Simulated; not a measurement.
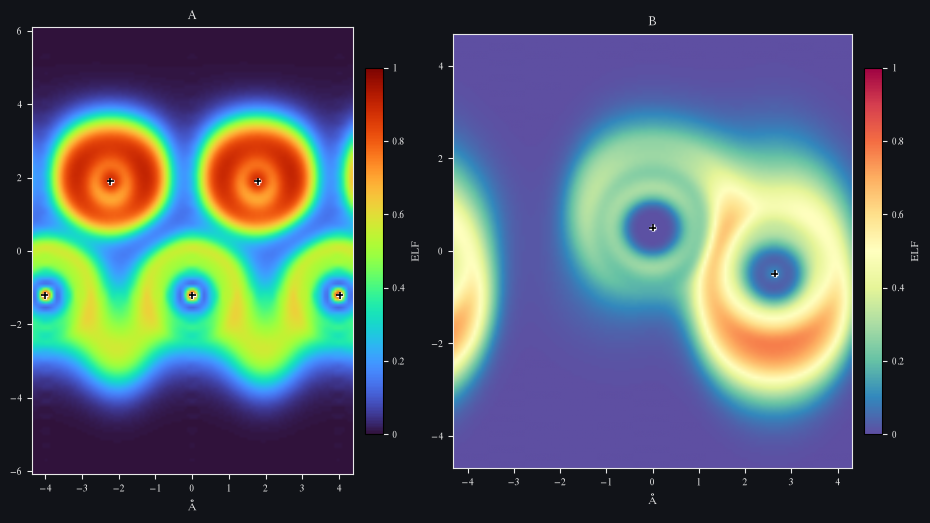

The ELF of 2 systems, each on a plane through atoms (crosses mark nuclei in the plane).

These are results of DFT PBE+D3(BJ), scalar-relativistic, plane waves, PAW, not measurements.

System 1: SiGe2 (slab), the (100) plane of the calculation cell, a cut from vacuum to vacuum. A point of a scan over the structure, not its minimum; not relaxed (largest force 1.0 eV/Å); PAW files of the earlier set (soft_1); the program warned that a starting moment wasn't kept; spin-polarised, but the moments vanished.

```
Ge Si
1.0
     4.02269    0.00000    0.00000
    -2.01134    3.48375    0.00000
     0.00000    0.00000   17.78426
Ge Si
2 1
Direct
  0.33333 0.66667 0.26339
  0.66667 0.33333 0.22492
  0.33333 0.11111 0.43771
```

System 2: InSb (slab), the (110) plane of the calculation cell, a cut from vacuum to vacuum. A point of a scan over the structure, not its minimum; not relaxed (largest force 0.5 eV/Å); PAW files of the earlier set (soft_1).

```
In Sb
1.0
     4.57900    0.00000    0.00000
    -2.28950    3.96553    0.00000
     0.00000    0.00000   28.00000
In Sb
1 1
Direct
  0.33333 0.66667 0.51779
  0.66667 0.33333 0.48221
```

### Which map belongs to which system?

Panel A is system 1, SiGe2: the plane holds Ge and Si. Si–Ge (3.58 Å): the ELF peaks at about 0.80 in the valence shell of Si, 0.9 Å from its nucleus, and drops to about 0.30 between the two atoms. Panel B is system 2, InSb: the plane holds In and Sb. In–Sb (2.83 Å): the ELF is about 0.60 at the midpoint.

Run times: of two timed runs behind this (PBE+D3(BJ) single point; inputs of 2 to 3 atoms), the shorter took 15 s of wall time and the longer 55 s, on one thread of AMD EPYC 9R45 (Zen 5) or Intel Xeon Platinum 8488C (Sapphire Rapids). Launch command: `dft run input.yaml --threads 1 --pin off --max-ram 3072MiB --backend cpu --events-out ev --progress --plain --runs-dir out`. The hosts were shared, and the program was a development build.
